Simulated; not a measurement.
**Ge: a changed input and its effect**

System: Ge (2 atoms in the cell).
Method of run 1: DFT, PBEsol, PAW with the program's default frozen-core files, scalar-relativistic, no spin polarisation.

Its volume is 0.55 times that of the source entry. Text and figures count atoms from 1; the logs count them from 0 in places.

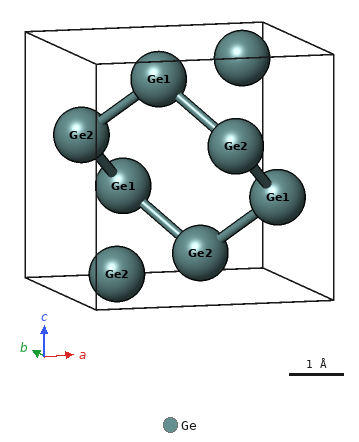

The input geometry (ball-and-stick view of the cell 4 times as large as that of the calculation, set on its symmetry axes, seen slightly off an axis; atoms are numbered from 1 in the order of the input).

The input, run 1:
```yaml
crystal:
  lattice:
    - [0.0, 2.3251937165, 2.3251937165]
    - [2.3251937165, 0.0, 2.3251937165]
    - [2.3251937165, 2.3251937165, 0.0]
  atoms:
    - { symbol: Ge, position: [-0.125, -0.125, -0.125] }
    - { symbol: Ge, position: [0.125, 0.125, 0.125] }
kpoints:
  mp_grid: { grid: [13, 13, 13] }
scf:
  occupations: { method: fermi_dirac, width: 0.05 }
hamiltonian:
  xc: pbesol
  pseudopotentials: { kind: paw }
output:
  forces: true
  stress: true
  eigenvalues: true
  populations: true
```

Launched with:
```bash
dft run input.yaml --threads 1 --pin off --max-ram 2048MiB --backend cpu --events-out ev --progress --plain --runs-dir out
```

Hardware: 1 thread of Intel Xeon (Granite Rapids), 32 GiB of memory available, shared host.

Output, shortened to warnings, some set-up lines, iterations and results (run 1):
```
Basis set: ecut = 420 eV, 531 PW (Γ), exchange–correlation on 48×48×48 points (8 copies of the dense FFT grid, shifted against one another)
Symmetry: 48 space group operations
k-points: 84 of 2197
Initial density: superposition of atomic densities (neutral atoms: chi_scale 0, normalization atom), corrected by the library's trained network
[...]
SCF iter   1: F=—  HF=-8501.162294 eV  |F-HF|=—  |Δ(HF+E_count)|=         —  Δρ=5.14e-3  dr2=3.05e-3  ethr=1.77e-3  ⟨swp⟩=5.7  Hψ=7075  notcnv=0
SCF iter   2: F=—  HF=-8501.161922 eV  |F-HF|=—  |Δ(HF+E_count)|=   3.72e-4  Δρ=2.63e-3  dr2=1.46e-3  ethr=1.09e-5  ⟨swp⟩=2.1  Hψ=3117  notcnv=0
SCF iter   3: F=—  HF=-8501.161690 eV  |F-HF|=—  |Δ(HF+E_count)|=   2.32e-4  Δρ=1.26e-3  dr2=3.83e-4  ethr=5.22e-6  ⟨swp⟩=1.0  Hψ=1512  notcnv=0
SCF iter   4: F=—  HF=-8501.161590 eV  |F-HF|=—  |Δ(HF+E_count)|=   1.00e-4  Δρ=3.34e-4  dr2=1.72e-5  ethr=1.37e-6  ⟨swp⟩=2.8  Hψ=2538  notcnv=0
SCF iter   5: F=—  HF=-8501.161598 eV  |F-HF|=—  |Δ(HF+E_count)|=   8.08e-6  Δρ=3.56e-5  dr2=2.23e-7  ethr=6.13e-8  ⟨swp⟩=2.7  Hψ=2452  notcnv=0
SCF iter   6: F=-8501.161598 eV  HF=-8501.161598 eV  |F-HF|=1.27e-8  |Δ(HF+E_count)|=   2.43e-7  Δρ=9.59e-6  dr2=9.45e-9  ethr=3.57e-10  ⟨swp⟩=4.9  Hψ=5882  notcnv=0
SCF 1 converged in 6 iterations: F = -8501.161598 eV  dr2 = 9.45e-9
SCF converged after 6 iterations
Free energy (F): -8501.161598 eV
Harris-Foulkes:  -8501.161598 eV  (|F-HF|=1.27e-8)
Internal energy: -8501.159419 eV  (E = F + TS)
E sigma→0 (E₀):  -8501.160508 eV
Entropy (-TS):   -0.002179 eV (-1.090 meV/atom)
Fermi energy:    18.591915 eV
--- Per-component energies (eV) ---
  E_band       = -64.527304
  E_kinetic    = 248.193124
  E_local      = -4031.909854  (includes V_loc(G=0)·N_el)
  E_nonlocal   = 850.081598
  E_hartree    = 1821.327023
  E_xc         = -162.262876
  E_vxc        = -145.247456  (∫ρ·V_xc dr)
  E_paw        = -3959.165360  (= ΣΔE_a)
  E_vpaw       = -628.301805  (= ΣTr[D̂ρ^β])
  E_aug_tail   = 0.000810  (compensation charges beyond the density's cutoff)
  E_ewald      = -3269.259758
  E_core_change = 1.835872  (= ΣΔE_core)
  E_smearing   = -0.002179  (= −TS)
  E_closure    = -0.000000  (closes the sum)
  Σ components = -8501.161598   (vs F -8501.161598, Δ=0.00e0)
--- Forces (eV/Å), atoms counted from 1 ---
  atom   1  Ge     0.00000000    -0.00000000    -0.00000000
  atom   2  Ge     0.00000000    -0.00000000    -0.00000000
  max |Σ_I F_I| component: 1.02e-16 eV/Å
--- Stress (GPa, compression-positive) ---
      155.080571       0.000000       0.000000
       -0.000000     155.080571       0.000000
       -0.000000      -0.000000     155.080571
  P = ⅓ Tr σ = 155.0806 GPa (1550.806 kbar)
--- Löwdin populations: 2 sites ---
  site symbol       q [e]
     0     Ge     13.9764
     1     Ge     13.9764
  spilling = 0.001684 (of n_electrons = 28.000000)
```

For run 2 the input was changed thus:
```diff
+  write_density: true
+  write_potential: true
+  elf: true
+  volumetric_format: npy
+basis:
+  ecutwfc: "600 eV"
+accuracy: low
```

What does this change do to the results?

The free energy of run 2 is 1.7 meV per atom lower, which measures how much it depends on this numerical setting. More plane waves can only lower the energy of a fixed Hamiltonian, so the higher cutoff gives the lower value. The number of SCF iterations is the same. The plane waves at Γ go from 531 to 869.

Output, shortened to warnings, some set-up lines, iterations and results (run 2):
```
Basis set: ecut = 600 eV, 869 PW (Γ), exchange–correlation on 54×54×54 points (8 copies of the dense FFT grid, shifted against one another)
Symmetry: 48 space group operations
k-points: 84 of 2197
Initial density: superposition of atomic densities (neutral atoms: chi_scale 0, normalization atom), corrected by the library's trained network
[...]
SCF iter   1: F=—  HF=-8501.165942 eV  |F-HF|=—  |Δ(HF+E_count)|=         —  Δρ=5.09e-3  dr2=3.02e-3  ethr=1.77e-3  ⟨swp⟩=5.7  Hψ=7056  notcnv=0
SCF iter   2: F=—  HF=-8501.165367 eV  |F-HF|=—  |Δ(HF+E_count)|=   5.76e-4  Δρ=2.57e-3  dr2=1.49e-3  ethr=1.08e-5  ⟨swp⟩=2.0  Hψ=3240  notcnv=0
SCF iter   3: F=—  HF=-8501.165130 eV  |F-HF|=—  |Δ(HF+E_count)|=   2.37e-4  Δρ=1.33e-3  dr2=4.54e-4  ethr=5.31e-6  ⟨swp⟩=1.0  Hψ=1512  notcnv=0
SCF iter   4: F=—  HF=-8501.165012 eV  |F-HF|=—  |Δ(HF+E_count)|=   1.18e-4  Δρ=3.11e-4  dr2=1.43e-5  ethr=1.62e-6  ⟨swp⟩=2.0  Hψ=1842  notcnv=0
SCF iter   5: F=—  HF=-8501.165015 eV  |F-HF|=—  |Δ(HF+E_count)|=   3.44e-6  Δρ=3.28e-5  dr2=1.65e-7  ethr=5.10e-8  ⟨swp⟩=2.7  Hψ=2616  notcnv=0
SCF iter   6: F=-8501.165015 eV  HF=-8501.165015 eV  |F-HF|=7.60e-9  |Δ(HF+E_count)|=   2.26e-7  Δρ=8.33e-6  dr2=8.58e-9  ethr=3.57e-10  ⟨swp⟩=7.8  Hψ=9103  notcnv=0
SCF 1 converged in 6 iterations: F = -8501.165015 eV  dr2 = 8.58e-9
SCF converged after 6 iterations
Free energy (F): -8501.165015 eV
Harris-Foulkes:  -8501.165015 eV  (|F-HF|=7.60e-9)
Internal energy: -8501.162834 eV  (E = F + TS)
E sigma→0 (E₀):  -8501.163925 eV
Entropy (-TS):   -0.002182 eV (-1.091 meV/atom)
Fermi energy:    18.590707 eV
--- Per-component energies (eV) ---
  E_band       = -64.626164
  E_kinetic    = 248.146911
  E_local      = -4032.095327  (includes V_loc(G=0)·N_el)
  E_nonlocal   = 850.382730
  E_hartree    = 1821.486845
  E_xc         = -162.246397
  E_vxc        = -145.226829  (∫ρ·V_xc dr)
  E_paw        = -3959.413854  (= ΣΔE_a)
  E_vpaw       = -628.810304  (= ΣTr[D̂ρ^β])
  E_aug_tail   = 0.000144  (compensation charges beyond the density's cutoff)
  E_ewald      = -3269.259758
  E_core_change = 1.835872  (= ΣΔE_core)
  E_smearing   = -0.002182  (= −TS)
  E_closure    = -0.000000  (closes the sum)
  Σ components = -8501.165015   (vs F -8501.165015, Δ=0.00e0)
--- Forces (eV/Å), atoms counted from 1 ---
  atom   1  Ge     0.00000000    -0.00000000     0.00000000
  atom   2  Ge     0.00000000     0.00000000     0.00000000
  max |Σ_I F_I| component: 9.25e-17 eV/Å
--- Stress (GPa, compression-positive) ---
      155.005867      -0.000000       0.000000
        0.000000     155.005867      -0.000000
        0.000000       0.000000     155.005867
  P = ⅓ Tr σ = 155.0059 GPa (1550.059 kbar)
--- Löwdin populations: 2 sites ---
  site symbol       q [e]
     0     Ge     13.9764
     1     Ge     13.9764
  spilling = 0.001684 (of n_electrons = 28.000000)
```

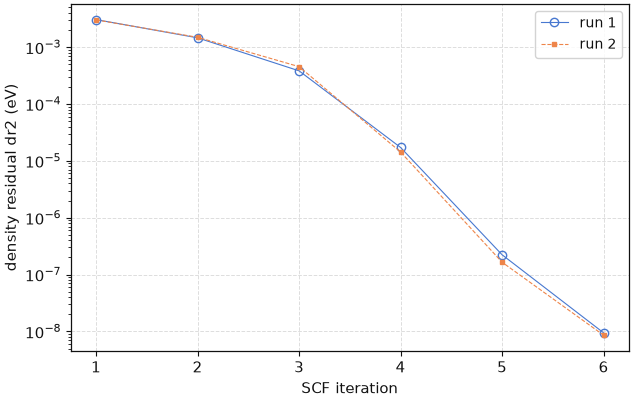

Convergence of the two runs: density residual dr2 against the SCF iteration. Run 1 takes 6 iterations in all, and run 2 takes 6.

The two runs side by side:

| quantity | run 1 | run 2 |
| --- | --- | --- |
| outcome | converged | converged |
| free energy per atom (eV) | −4250.5808 | −4250.5825 |
| energy per atom, smearing taken to zero (eV) | −4250.5803 | −4250.5820 |
| pressure (GPa) | 155.08 | 155.01 |
| largest force (eV/Å) | 0.000 | 0.000 |
| SCF iterations | 6 | 6 |
| irreducible k-points | 84 | 84 |
| plane waves at Γ | 531 | 869 |
| wall time (shared host) | 1.3 s | 1.9 s |

For run 1: The cell is under a pressure of 155 GPa at this level, so it is not at its volume of zero pressure. For run 2: These settings are looser than, or depart from, a standard set-up, so the numbers are not reference values for this system. The input asks for low accuracy.
